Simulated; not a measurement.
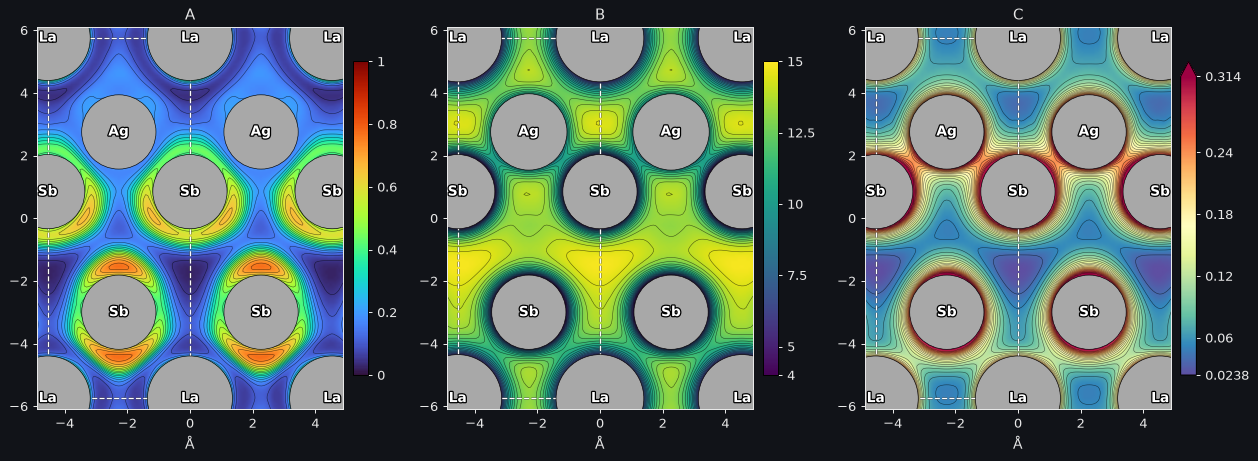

LaAgSb₂: 3 fields on the (100) plane of the conventional cell, with unlabelled colour scales. Grey discs cover the atomic cores.

Space group P4/nmm; a generated structure, not necessarily the stable one; changed on purpose from its base cell (volume × 1.10, shape and atoms relaxed); computed pressure about −5 GPa in this cell.

Method: DFT PBE, scalar-relativistic, plane waves, PAW.

**The panels show electron localisation function, electrostatic potential energy of an electron and valence pseudo-density in some order. Assign them.**

Panel A: electron localisation function. Panel B: electrostatic potential energy of an electron (low next to the atoms, rising into the space between them). Panel C: valence pseudo-density. From the grid: Ag–Sb (2.96 Å): ρ at the midpoint is about 0.24 e/Å³; the ELF is about 0.35 at the midpoint: no localised pair shows between them. La–Sb (3.57 Å): the density is about 0.12 e/Å³ at the midpoint; the ELF peaks at about 0.65 in the valence shell of Sb, 1.4 Å from its nucleus, and drops to about 0.15 between the two atoms.

Run time: the PBE fixed-volume relaxation behind this (8 atoms in its input) took 57 s on 4 threads of Arm Neoverse V1, with a peak memory of 1.1 GiB. Launch command: `dft run input.yaml --threads 4 --pin off --max-ram 10240MiB --backend cpu --events-out ev --progress --plain --runs-dir out`. The host was shared, and the program was a development build.
